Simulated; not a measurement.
**Run report: SnO, geometry relaxation (part 2 of 2)**

The same run, continued: SnO (Pm-3m, 2 atoms in the cell); DFT PBE, scalar-relativistic, plane waves, PAW, no spin polarisation; cutoff 420 eV, 12×12×12 k-mesh, Gaussian smearing of 0.02 eV. The structure was made by a generator, so it may or may not be a known phase.

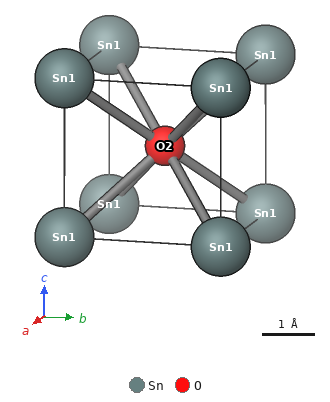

*The geometry at step 4 of the log (ball-and-stick view of the cell of the calculation, seen slightly off an axis; atoms are numbered from 1 in the order of the input).*

What the program printed, continued
```
SCF iter   1: F=—  HF=-6590.160864 eV  |F-HF|=—  |Δ(HF+E_count)|=         —  Δρ=6.77e-6  dr2=2.59e-9  ethr=1.18e-7  ⟨swp⟩=3.0  Hψ=9436  notcnv=0
eigensolver tolerance schedule: the retry pair's looser diagonalisation over-reported the residual by 9096.94 of it (diagonalisation noise at 0.53 of the residual, at the tolerance the schedule requests for it); recorded, not acted on — ethr = c·dr2/N_el stays at c = 1.0e-1
SCF iter   2: F=—  HF=-6590.160870 eV  |F-HF|=—  |Δ(HF+E_count)|=   6.39e-6  Δρ=3.40e-6  dr2=4.64e-10  ethr=1.29e-11  ⟨swp⟩=2.5  Hψ=2116  notcnv=0
SCF iter   3: F=—  HF=-6590.160870 eV  |F-HF|=—  |Δ(HF+E_count)|=   1.07e-9  Δρ=6.26e-7  dr2=4.22e-11  ethr=2.32e-12  ⟨swp⟩=2.0  Hψ=2018  notcnv=0
iter 4 did not close the SCF: its close was put off for the readings that it lacked (scf_convergence_deferred on its scf_iter line)
SCF iter   4: F=-6590.160870 eV  HF=-6590.160870 eV  |F-HF|=9.09e-13  |Δ(HF+E_count)|=  1.73e-11  Δρ=1.18e-7  dr2=1.02e-12  ethr=1.00e-12  ⟨swp⟩=2.0  Hψ=1911  notcnv=0
iter 5 did not close the SCF: its close was put off for the readings that it lacked (scf_convergence_deferred on its scf_iter line)
SCF iter   5: F=-6590.160870 eV  HF=-6590.160870 eV  |F-HF|=9.09e-13  |Δ(HF+E_count)|=  1.82e-12  Δρ=2.99e-8  dr2=1.82e-13  ethr=1.00e-12  ⟨swp⟩=1.0  Hψ=1176  notcnv=0
iter 6 did not close the SCF: its close was put off for the readings that it lacked (scf_convergence_deferred on its scf_iter line)
SCF iter   6: F=-6590.160870 eV  HF=-6590.160870 eV  |F-HF|=9.09e-13  |Δ(HF+E_count)|=    0.00e0  Δρ=3.79e-9  dr2=2.53e-15  ethr=1.00e-12  ⟨swp⟩=1.0  Hψ=1176  notcnv=0
iter 7 did not close the SCF: its close was put off for the readings that it lacked (scf_convergence_deferred on its scf_iter line)
SCF iter   7: F=-6590.160870 eV  HF=-6590.160870 eV  |F-HF|=1.82e-12  |Δ(HF+E_count)|=  1.82e-12  Δρ=2.37e-10  dr2=6.00e-18  ethr=1.00e-12  ⟨swp⟩=1.0  Hψ=1176  notcnv=0
SCF iter   8: F=-6590.160870 eV  HF=-6590.160870 eV  |F-HF|=0.00e0  |Δ(HF+E_count)|=    0.00e0  Δρ=6.77e-11  dr2=1.20e-18  ethr=1.00e-12  ⟨swp⟩=2.0  Hψ=3011  notcnv=0
SCF 7 converged in 8 iterations: F = -6590.160870 eV  dr2 = 1.20e-18
relax step   7: F+E_penalty+E_count = -6590.16087036 eV  Δ(F+E_penalty+E_count) = +8.783e-5 eV  max|allowed force component| = 2.958e-30 eV/Å  Δτ_max = 0.0000 Å  P = -0.006 GPa  Ω = 30.705 Å³  stress off target by 5.71e-3 GPa  SCF on the basis re-selected at this cell (its energy is not comparable with the rows above)  (8 SCF iters)
```

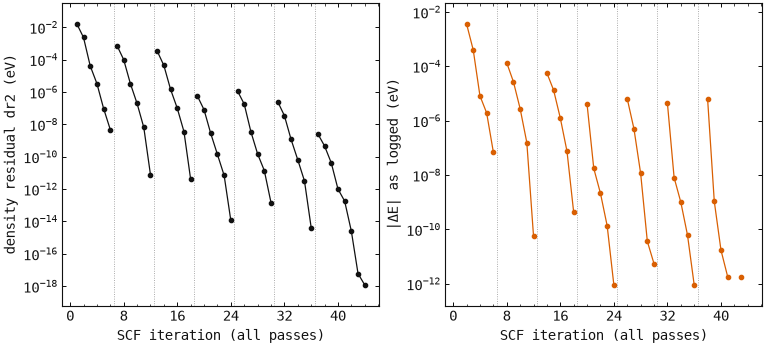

*Convergence of the self-consistent field: density residual dr2 and size of the energy change against the SCF iteration. The dotted lines part the SCF passes of the relaxation: geometry steps, rejected trials and re-solves on a re-selected basis.*

The 7 passes take 6 to 8 iterations each, 44 in all.

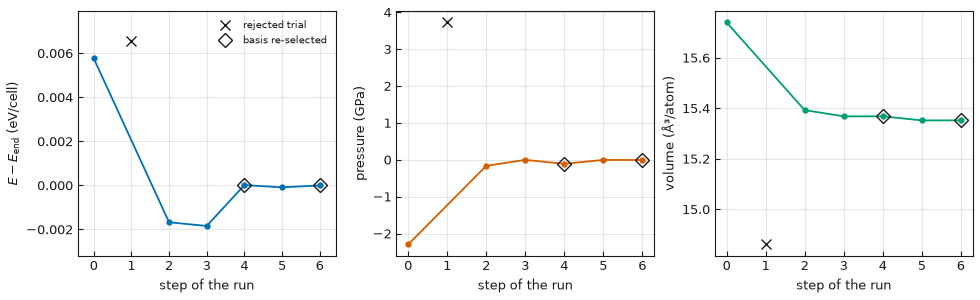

*Progress of the relaxation, step by step (the first geometry is step 0 here and step 1 in the log).*

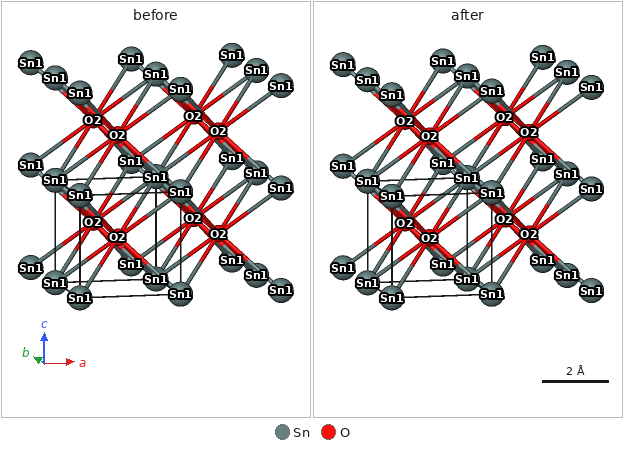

*Before (left) and after (right) the relaxation, at one scale (ball-and-stick view of the cell of the calculation, repeated 2 × 2 × 2, seen slightly off an axis).*

The atoms keep their places relative to the cell (all moves are under 0.005 Å). The drawn cell changes as follows: a = b = c 3.158 → 3.131 Å (−0.8 %); the volume changes by −2.5 %. Among the contacts that change: Sn1–O2 2.734 → 2.712 Å. The space group stays Pm-3m (No. 221). The energy falls by 5.9 meV per cell of the calculation in 4 geometry steps. All forces vanish by symmetry, so only the cell relaxes. The pressure goes from −2.30 to −0.01 GPa. The line search rejected the trial step at point 1 (counted from 0) and went back. 1 further SCF at an unchanged geometry re-selected the plane-wave basis for the new cell. The energy change given includes the shifts at the re-selections in mid-walk, which come without any move. A last SCF at the same geometry on a re-selected plane-wave basis shifts the energy by +0.1 meV per cell of the calculation. (Atoms are counted from 1 in the order of the input.)

```
basis re-selected at this cell: Δ(F+E_penalty+E_count) = +8.783e-5 eV, ΔP = -0.003 GPa vs the last step (what re-selecting the basis moved, of the pressure what is left beyond the Pulay correction that the steps carried, after the strain that the cell walked since its last selection, with what the two solves' SCF thresholds leave and, on support functions, any second-order correction that the steps lacked; it is no measure of the basis error at this ecutwfc). This SCF's stress stands 5.71e-3 GPa from its target on what of the cell is left free (relax.cell.stress_tol is 5.00e-2 GPa) and its largest allowed force component is 2.96e-30 eV/Å (relax.f_tol is 1.00e-2 eV/Å): within both
SCF converged after 8 iterations
Free energy (F): -6590.160870 eV
Harris-Foulkes:  -6590.160870 eV  (|F-HF|=0.00e0)
Internal energy: -6590.160779 eV  (E = F + TS)
E sigma→0 (E₀):  -6590.160825 eV
Entropy (-TS):   -0.000092 eV (-0.046 meV/atom)
Fermi energy:    11.371691 eV
--- Per-component energies (eV) ---
  E_band       = -53.240347
  E_kinetic    = 357.620367
  E_local      = -933.987255  (includes V_loc(G=0)·N_el)
  E_nonlocal   = 15.006770
  E_hartree    = 541.067119
  E_xc         = -457.370359
  E_vxc        = -191.027631  (∫ρ·V_xc dr)
  E_paw        = -4289.237807  (= ΣΔE_a)
  E_vpaw       = -382.989165  (= ΣTr[D̂ρ^β])
  E_aug_tail   = 0.002330  (compensation charges beyond the density's cutoff)
  E_ewald      = -1823.261943
  E_smearing   = -0.000092  (= −TS)
  E_closure    = 0.000000  (closes the sum)
  Σ components = -6590.160870   (vs F -6590.160870, Δ=0.00e0)
--- Forces (eV/Å), atoms counted from 1 ---
  atom   1  Sn    -0.00000000     0.00000000    -0.00000000
  atom   2  O      0.00000000     0.00000000    -0.00000000
  max |Σ_I F_I| component: 6.71e-30 eV/Å
--- Stress (GPa, compression-positive) ---
       -0.005713      -0.000000      -0.000000
       -0.000000      -0.005713       0.000000
       -0.000000       0.000000      -0.005713
  P = ⅓ Tr σ = -0.0057 GPa (-0.057 kbar)
--- Band table (eV; the first three rows and the last of 84) ---
  k-point 0: bands = ["-10.4700", "-10.4700", "-10.1220", "-10.1220", "-10.1220", "-6.6352", "3.7901", "8.8248", "8.8248", "8.8248", "19.2043", "19.2043", "19.2043", "19.2977"]
  k-point 1: bands = ["-10.4690", "-10.4531", "-10.1278", "-10.1278", "-10.1215", "-6.5953", "3.7115", "8.8409", "8.8698", "8.8698", "17.6710", "19.1649", "19.1649", "19.3805"]
  k-point 2: bands = ["-10.4662", "-10.4071", "-10.1438", "-10.1438", "-10.1201", "-6.4831", "3.4893", "8.9149", "8.9946", "8.9946", "16.1175", "19.0456", "19.0456", "19.6295"]
  k-point 83: bands = ["-10.3100", "-10.3100", "-10.3100", "-10.0477", "-10.0477", "-5.3080", "8.0377", "8.0377", "8.0377", "9.8687", "11.2807", "11.2807", "11.2807", "23.5348"]
--- Relaxed structure (5 steps of the walk, 4 accepted, 2 SCFs on fresh bases) ---
  F+E_penalty+E_count = -6590.16087036 eV   max|allowed force component| = 2.958e-30 eV/Å   (the final SCF, on the basis selected at the relaxed cell)
  cell:  # Å, volume = 30.7045 Å³
    - [3.1313673369436765, 1.7654357823549663e-34, -9.62964972193618e-35]
    - [1.7654357823549663e-34, 3.1313673369436765, 0.0]
    - [-9.62964972193618e-35, 0.0, 3.1313673369436765]
  atoms:
    - { symbol: Sn, position: [-3.524954488319876e-47, -2.8893069576392426e-49, -5.778613915278485e-49] }
    - { symbol: O, position: [0.49999999999999994, 0.49999999999999994, 0.49999999999999994] }
```

Trajectory as extended XYZ (Å, eV, eV/Å), 7 frames, from step=1 to step=7
```
2
Lattice="3.1575 0.0000 0.0000 0.0000 3.1575 0.0000 0.0000 0.0000 3.1575" Properties=species:S:1:pos:R:3:forces:R:3 step=1 energy=-6590.15510 pressure_GPa=-2.30
Sn    0.0000    0.0000    0.0000    0.0000   0.0000   0.0000
O     1.5788    1.5788    1.5788    0.0000   0.0000   0.0000
2
Lattice="3.0976 0.0000 0.0000 0.0000 3.0976 0.0000 0.0000 0.0000 3.0976" Properties=species:S:1:pos:R:3:forces:R:3 step=2 energy=-6590.15431 pressure_GPa=3.72 accepted=F
Sn    0.0000    0.0000    0.0000    0.0000   0.0000   0.0000
O     1.5488    1.5488    1.5488    0.0000   0.0000   0.0000
2
Lattice="3.1341 0.0000 0.0000 0.0000 3.1341 0.0000 0.0000 0.0000 3.1341" Properties=species:S:1:pos:R:3:forces:R:3 step=3 energy=-6590.16254 pressure_GPa=-0.16
Sn    0.0000    0.0000    0.0000    0.0000   0.0000   0.0000
O     1.5671    1.5671    1.5671    0.0000   0.0000   0.0000
2
Lattice="3.1325 0.0000 0.0000 0.0000 3.1325 0.0000 0.0000 0.0000 3.1325" Properties=species:S:1:pos:R:3:forces:R:3 step=4 energy=-6590.16271 pressure_GPa=-0.00
Sn    0.0000    0.0000    0.0000    0.0000   0.0000   0.0000
O     1.5662    1.5662    1.5662    0.0000   0.0000   0.0000
2
Lattice="3.1325 0.0000 0.0000 0.0000 3.1325 0.0000 0.0000 0.0000 3.1325" Properties=species:S:1:pos:R:3:forces:R:3 step=5 energy=-6590.16085 pressure_GPa=-0.11
Sn    0.0000    0.0000    0.0000    0.0000   0.0000   0.0000
O     1.5662    1.5662    1.5662    0.0000   0.0000   0.0000
2
Lattice="3.1314 0.0000 0.0000 0.0000 3.1314 0.0000 0.0000 0.0000 3.1314" Properties=species:S:1:pos:R:3:forces:R:3 step=6 energy=-6590.16096 pressure_GPa=-0.00
Sn    0.0000    0.0000    0.0000    0.0000   0.0000   0.0000
O     1.5657    1.5657    1.5657    0.0000   0.0000   0.0000
2
Lattice="3.1314 0.0000 0.0000 0.0000 3.1314 0.0000 0.0000 0.0000 3.1314" Properties=species:S:1:pos:R:3:forces:R:3 step=7 energy=-6590.16087 pressure_GPa=-0.01
Sn    0.0000    0.0000    0.0000    0.0000   0.0000   0.0000
O     1.5657    1.5657    1.5657    0.0000   0.0000   0.0000
```

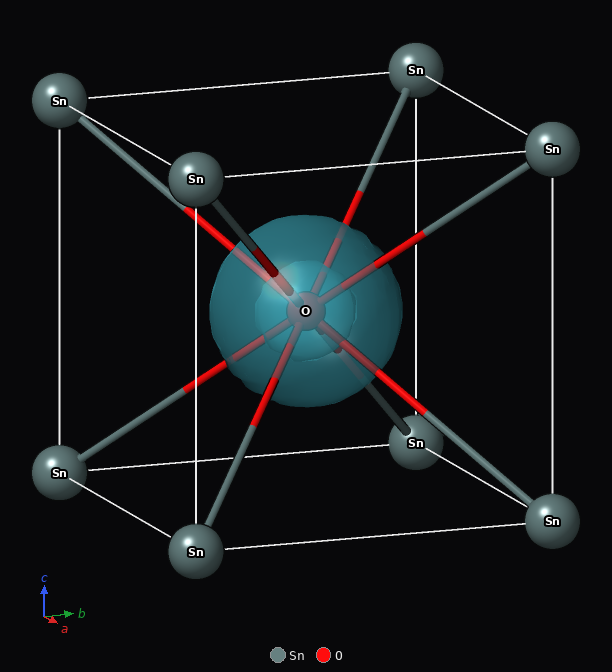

*Isosurface of the ELF at 0.75 (cyan), seen slightly off an axis. Only the valence region is drawn (cores and ρ < 0.01 e/Å³ removed). Sticks mark near contacts. The outline is the cell set on symmetry axes.*

In a PAW calculation such maps are meaningful between the atoms, not at the nuclei.

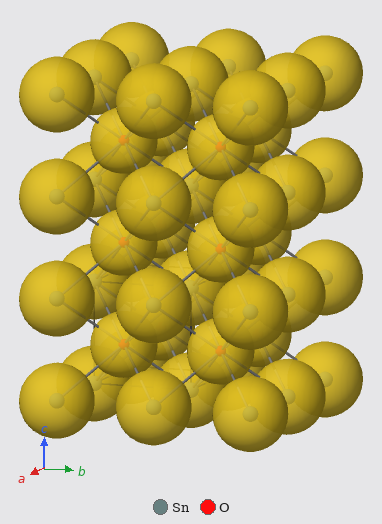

*Isosurface of the valence electron density at 0.3 e/Å³ (yellow), seen slightly off an axis. Sticks mark near contacts. The outline is the cell set on symmetry axes.*

At this value the density breaks into separate islands; it holds about 85 % of the electrons treated as valence (semicore included). It is pinched off along the Sn–O (2.71 Å) contacts. On the grid the lowest density along these lines, outside the cores, is 0.2 e/Å³ (Sn–O, 2.71 Å).

The run was set up as follows.

The input
```yaml
crystal:
  lattice:
    - [3.15751736, 0.0, 0.0]
    - [0.0, 3.15751736, 0.0]
    - [0.0, 0.0, 3.15751736]
  atoms:
    - { symbol: Sn, position: [0.0, 0.0, 0.0] }
    - { symbol: O, position: [0.5, 0.5, 0.5] }
basis:
  ecutwfc: 420
kpoints:
  mp_grid: { grid: [12, 12, 12] }
hamiltonian:
  xc: pbe
scf:
  occupations: { method: gaussian, width: 0.02 }
output:
  forces: true
  stress: true
  eigenvalues: true
  write_density: true
  write_potential: true
  elf: true
  volumetric_format: npy
relax:
  adjacent_minimum: "off"
  f_tol: 0.01
  max_steps: 80
  cell: { stress_tol: 0.05 }
```

Launch command:
```bash
dft run input.yaml --threads 1 --pin off --max-ram 2048MiB --backend cpu --events-out ev --progress --plain --runs-dir out
```

Results in brief

| quantity | value |
| --- | --- |
| outcome | converged |
| space group (tolerance 0.01 Å) | Pm-3m (221) |
| electrons treated | 20 |
| free energy | −6590.1609 eV |
| Fermi energy | 11.372 eV |
| gap on the k-point mesh | none (metallic) |
| pressure | −0.01 GPa |
| final volume | 30.70 Å³ |
| largest force (length of the vector) at the end | under 0.001 eV/Å |
| final cell | a = 3.131 Å, b = 3.131 Å, c = 3.131 Å, α = 90.00°, β = 90.00°, γ = 90.00° |
| hardware | 1 thread of Intel Xeon (Sapphire Rapids), 64 GiB of memory available, shared host |
| wall time | 13 s |
| peak memory | 0.39 GiB |
